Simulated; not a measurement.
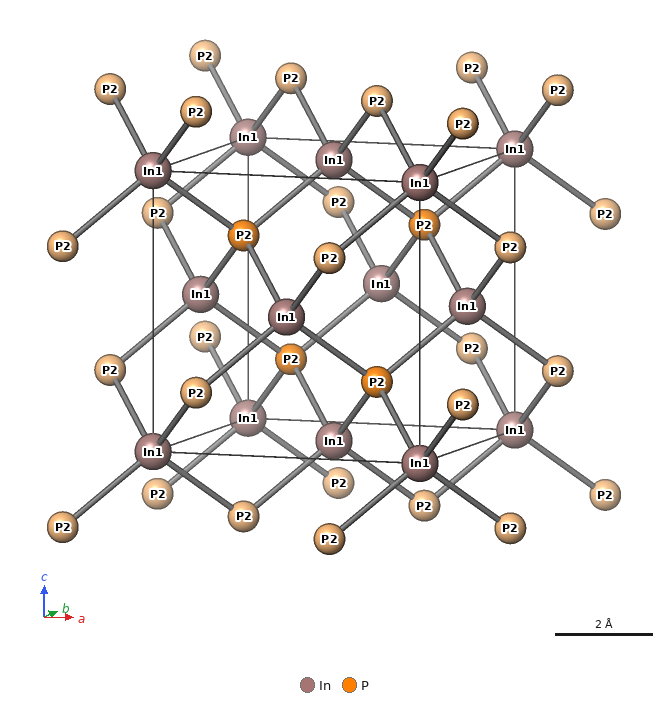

Fig. 1: The input geometry of run 1 (ball-and-stick view of the cell 4 times as large as that of the calculation, set on its symmetry axes, seen slightly off an axis; neighbours outside the cell are drawn fainter; atoms are numbered from 1 in the order of the input). Near neighbours in the crystal (not all of them lie inside the picture): In has 4 P at 2.55 Å; P has 4 In at 2.55 Å.

## What a change does: single-point calculation on InP

System: InP (2 atoms in the cell).
Method of run 1: DFT PBE0, scalar-relativistic, plane waves, PAW, no spin polarisation.

The structure was built on a prototype by a generator; it need not be a known phase. Text and figures count atoms from 1; the logs count them from 0 in places.

The input, run 1:
```yaml
crystal:
  lattice:
    - [0.0, 2.9390910317, 2.9390910317]
    - [2.9390910317, 0.0, 2.9390910317]
    - [2.9390910317, 2.9390910317, 0.0]
  atoms:
    - { symbol: In, position: [0.0, 0.0, 0.0] }
    - { symbol: P, position: [0.25, 0.25, 0.25] }
basis:
  ecutwfc: 420
kpoints:
  mp_grid: { grid: [6, 6, 6] }
  band_path:
    path:
      - [0.0, 0.0, 0.0]
      - [-0.5, -0.5, 0.0]
      - [-0.375, -0.375, 0.25]
      - [-0.375, 0.0, 0.375]
      - [0.0, 0.0, 0.5]
      - [-0.5, -0.25, 0.25]
    npoints: 1
hamiltonian:
  xc: pbe0
scf:
  occupations: { method: fixed }
  n_extra_bands: 4
output:
  eigenvalues: true
```

Command:
```bash
dft run input.yaml --threads 2 --pin off --max-ram 5120MiB --backend cpu --events-out ev --progress --plain --runs-dir out
```

Hardware: 2 threads of Intel Xeon @ 2.50GHz (Skylake/Cascade Lake), 16 GiB of memory available, shared host.

Output, shortened to warnings, some set-up lines, iterations and results (run 1):
```
Basis set: ecut = 420 eV, 965 PW (Γ)
Symmetry: 24 space group operations
k-points: 16 of 216 (time reversal used)
Initial density: superposition of atomic densities (neutral atoms: chi_scale 0, normalization atom), corrected by the library's trained network
[...]
SCF iter   1: F=—  HF=-6353.978613 eV  |F-HF|=—  |Δ(HF+E_count)|=         —  Δρ=2.06e-3  dr2=4.57e-3  ethr=1.77e-3  ⟨swp⟩=8.0  Hψ=1062  notcnv=0
SCF iter   2: F=—  HF=-6353.977912 eV  |F-HF|=—  |Δ(HF+E_count)|=   7.00e-4  Δρ=5.32e-4  dr2=2.28e-4  ethr=1.24e-6  ⟨swp⟩=3.0  Hψ=1244  notcnv=0
SCF iter   3: F=-6353.977932 eV  HF=-6353.977902 eV  |F-HF|=2.95e-5  |Δ(HF+E_count)|=   9.77e-6  Δρ=1.95e-4  dr2=2.57e-5  ethr=1.24e-6  ⟨swp⟩=3.0  Hψ=551  notcnv=0
SCF 1 stopped early in 3 iterations: F = -6353.977932 eV  dr2 = 2.57e-5
SCF iter   1: F=—  HF=-6357.975839 eV  |F-HF|=—  |Δ(HF+E_count)|=         —  Δρ=4.96e-3  dr2=7.43e-3  ethr=1.43e-6  ⟨swp⟩=7.3  Hψ=1235  notcnv=0
SCF iter   2: F=—  HF=-6357.974156 eV  |F-HF|=—  |Δ(HF+E_count)|=   1.68e-3  Δρ=1.64e-3  dr2=2.17e-3  ethr=1.43e-6  ⟨swp⟩=4.0  Hψ=807  notcnv=0
SCF iter   3: F=—  HF=-6357.982078 eV  |F-HF|=—  |Δ(HF+E_count)|=   7.92e-3  Δρ=1.25e-3  dr2=5.37e-4  ethr=1.43e-6  ⟨swp⟩=4.1  Hψ=876  notcnv=0
SCF iter   4: F=—  HF=-6357.981969 eV  |F-HF|=—  |Δ(HF+E_count)|=   1.09e-4  Δρ=1.98e-4  dr2=4.88e-5  ethr=1.43e-6  ⟨swp⟩=2.2  Hψ=484  notcnv=0
SCF iter   5: F=—  HF=-6357.982156 eV  |F-HF|=—  |Δ(HF+E_count)|=   1.87e-4  Δρ=1.52e-4  dr2=9.25e-6  ethr=9.54e-8  ⟨swp⟩=4.1  Hψ=706  notcnv=0
SCF iter   6: F=-6357.982155 eV  HF=-6357.982155 eV  |F-HF|=1.22e-8  |Δ(HF+E_count)|=   1.67e-6  Δρ=1.87e-5  dr2=2.05e-6  ethr=4.05e-8  ⟨swp⟩=2.0  Hψ=480  notcnv=0
SCF 2 stopped early in 6 iterations: F = -6357.982155 eV  dr2 = 2.05e-6
SCF iter   1: F=—  HF=-6357.982082 eV  |F-HF|=—  |Δ(HF+E_count)|=         —  Δρ=3.15e-5  dr2=5.28e-7  ethr=2.96e-7  ⟨swp⟩=2.8  Hψ=507  notcnv=0
SCF iter   2: F=-6357.982082 eV  HF=-6357.982082 eV  |F-HF|=7.01e-9  |Δ(HF+E_count)|=   6.53e-8  Δρ=9.29e-6  dr2=8.27e-8  ethr=1.23e-10  ⟨swp⟩=2.8  Hψ=1287  notcnv=0
SCF 3 converged in 2 iterations: F = -6357.982082 eV  dr2 = 8.27e-8
hybrid outer 2: dexx = +2.614e-7 eV, tail = 1.77e-7 eV, Δε = 2.19e-3 eV (about 3.72e-4 eV left of the loop's levels)
the search or the solves at the SCF's close seem to have found levels that the self-consistency loop had missed (the run counts 1). By its estimate they hold under 1e-12 electrons; where the run keeps them, the occupations were computed again with them
NSCF: frozen V_eff on 6 k-points
hybrid SCF converged: 2 outer / 8 inner (+3 warm-up), last move |dexx| = 2.61e-7 eV, tail = 1.77e-7 eV
Stability not checked: this state was not tested for a lower state beside it, because the functional holds exact exchange (a hybrid, or Hartree-Fock), whose exchange loop this test does not read (fock_operator; see scf.lower_state_search)
Free energy (F): -6357.982082 eV
Frozen-core exchange: fock
Harris-Foulkes:  -6357.982082 eV  (|F-HF|=7.01e-9)
Internal energy: -6357.982082 eV  (E = F + TS)
E sigma→0 (E₀):  -6357.982082 eV
Fermi energy:    6.136870 eV
--- Per-component energies (eV) ---
  E_band       = -89.537647
  E_kinetic    = 313.569385
  E_local      = -1404.237692  (includes V_loc(G=0)·N_el)
  E_nonlocal   = 401.025671
  E_hartree    = 555.205192
  E_xc         = -212.640466
  E_vxc        = -123.515684  (∫ρ·V_xc dr)
  E_exx        = -47.864664  (= α·E_x^exact, valence–valence)
  E_paw        = -4746.351419  (= ΣΔE_a)
  E_vpaw       = -291.058903  (= ΣTr[D̂ρ^β])
  E_aug_tail   = 0.000030  (compensation charges beyond the density's cutoff)
  E_ewald      = -1217.140128
  E_core_change = 0.452009  (= ΣΔE_core)
  E_smearing   = -0.000000  (= −TS)
  E_closure    = 0.000000  (closes the sum)
  Σ components = -6357.982082   (vs F -6357.982082, Δ=0.00e0)
```

Run 2 used a changed input.

The two runs side by side:

```csv
quantity,run 1,run 2
outcome,converged,converged
free energy per atom (eV),−3178.9910,−3141.3976
gap on the mesh (eV),2.06,7.12
SCF iterations,11,18
irreducible k-points,16,16
plane waves at Γ,965,965
wall time (shared host),74 s,79 s
```

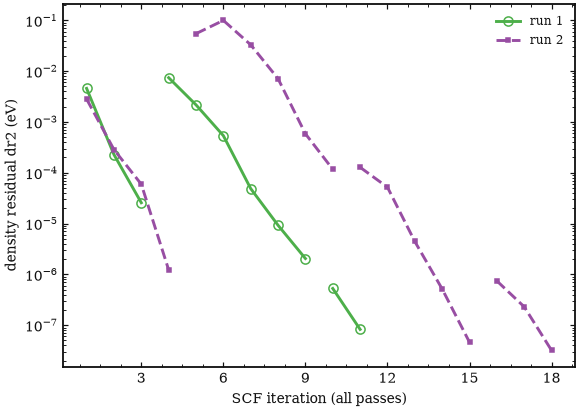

Fig. 2: Convergence of the two runs: density residual dr2 against the SCF iteration. A break in a curve parts two SCF passes. Run 1 takes 11 iterations in all, and run 2 takes 18.

What was changed in the input?

The change (lines with − go, lines with + come):
```diff
-  xc: pbe0
+  xc: hf
```

The total energies belong to different methods, so their difference says nothing on which is more stable or more accurate. The gap on the mesh goes from 2.06 to 7.12 eV. The functional changes from PBE0 to hf. The SCF takes 18 iterations against 11.

Output, shortened to warnings, some set-up lines, iterations and results (run 2):
```
Basis set: ecut = 420 eV, 965 PW (Γ)
Symmetry: 24 space group operations
k-points: 16 of 216 (time reversal used)
Initial density: superposition of atomic densities (neutral atoms: chi_scale 0, normalization atom), corrected by the library's trained network
[...]
SCF iter   1: F=—  HF=-6266.238736 eV  |F-HF|=—  |Δ(HF+E_count)|=         —  Δρ=3.06e-3  dr2=2.82e-3  ethr=1.77e-3  ⟨swp⟩=7.9  Hψ=1059  notcnv=0
SCF iter   2: F=—  HF=-6266.239107 eV  |F-HF|=—  |Δ(HF+E_count)|=   3.71e-4  Δρ=8.26e-4  dr2=2.86e-4  ethr=1.57e-5  ⟨swp⟩=4.4  Hψ=744  notcnv=0  defer=2
SCF iter   3: F=—  HF=-6266.239185 eV  |F-HF|=—  |Δ(HF+E_count)|=   7.78e-5  Δρ=4.72e-4  dr2=5.94e-5  ethr=1.59e-6  ⟨swp⟩=3.1  Hψ=569  notcnv=0
SCF iter   4: F=-6266.239232 eV  HF=-6266.239230 eV  |F-HF|=1.50e-6  |Δ(HF+E_count)|=   4.52e-5  Δρ=6.40e-5  dr2=1.23e-6  ethr=6.15e-9  ⟨swp⟩=4.0  Hψ=1303  notcnv=0
SCF 1 stopped early in 4 iterations: F = -6266.239232 eV  dr2 = 1.23e-6
[... 12 lines ...]
SCF 3 converged in 5 iterations: F = -6282.795253 eV  dr2 = 4.61e-8
SCF iter   1: F=—  HF=-6282.795246 eV  |F-HF|=—  |Δ(HF+E_count)|=         —  Δρ=4.46e-5  dr2=7.44e-7  ethr=2.91e-7  ⟨swp⟩=2.9  Hψ=502  notcnv=0
SCF iter   2: F=—  HF=-6282.795247 eV  |F-HF|=—  |Δ(HF+E_count)|=   5.10e-7  Δρ=2.46e-5  dr2=2.30e-7  ethr=3.37e-9  ⟨swp⟩=4.2  Hψ=837  notcnv=0
SCF iter   3: F=-6282.795247 eV  HF=-6282.795247 eV  |F-HF|=3.11e-8  |Δ(HF+E_count)|=   1.54e-8  Δρ=6.93e-6  dr2=3.19e-8  ethr=9.99e-10  ⟨swp⟩=4.2  Hψ=766  notcnv=0
SCF 4 converged in 3 iterations: F = -6282.795247 eV  dr2 = 3.19e-8
hybrid outer 3: dexx = +1.002e-6 eV, tail = 1.01e-7 eV, Δε = 1.80e-3 eV (about 2.90e-4 eV left of the loop's levels)
the search or the solves at the SCF's close seem to have found levels that the self-consistency loop had missed (the run counts 1). By its estimate they hold under 1e-12 electrons; where the run keeps them, the occupations were computed again with them
NSCF: frozen V_eff on 6 k-points
hybrid SCF converged: 3 outer / 14 inner (+4 warm-up), last move |dexx| = 1.00e-6 eV, tail = 1.01e-7 eV
Stability not checked: this state was not tested for a lower state beside it, because the functional holds exact exchange (a hybrid, or Hartree-Fock), whose exchange loop this test does not read (fock_operator; see scf.lower_state_search)
Free energy (F): -6282.795247 eV
Frozen-core exchange: fock
Harris-Foulkes:  -6282.795247 eV  (|F-HF|=3.11e-8)
Internal energy: -6282.795247 eV  (E = F + TS)
E sigma→0 (E₀):  -6282.795247 eV
Fermi energy:    4.938187 eV
--- Per-component energies (eV) ---
  E_band       = -171.641361
  E_kinetic    = 315.179216
  E_local      = -1402.503914  (includes V_loc(G=0)·N_el)
  E_nonlocal   = 395.832725
  E_hartree    = 558.465189
  E_xc         = 0.000000
  E_vxc        = 0.000000  (∫ρ·V_xc dr)
  E_exx        = -192.988332  (= α·E_x^exact, valence–valence)
  E_paw        = -4741.523222  (= ΣΔE_a)
  E_vpaw       = -211.109757  (= ΣTr[D̂ρ^β])
  E_aug_tail   = 0.000033  (compensation charges beyond the density's cutoff)
  E_ewald      = -1217.140128
  E_core_change = 1.883185  (= ΣΔE_core)
  E_smearing   = -0.000000  (= −TS)
  E_closure    = -0.000000  (closes the sum)
  Σ components = -6282.795247   (vs F -6282.795247, Δ=0.00e0)
```
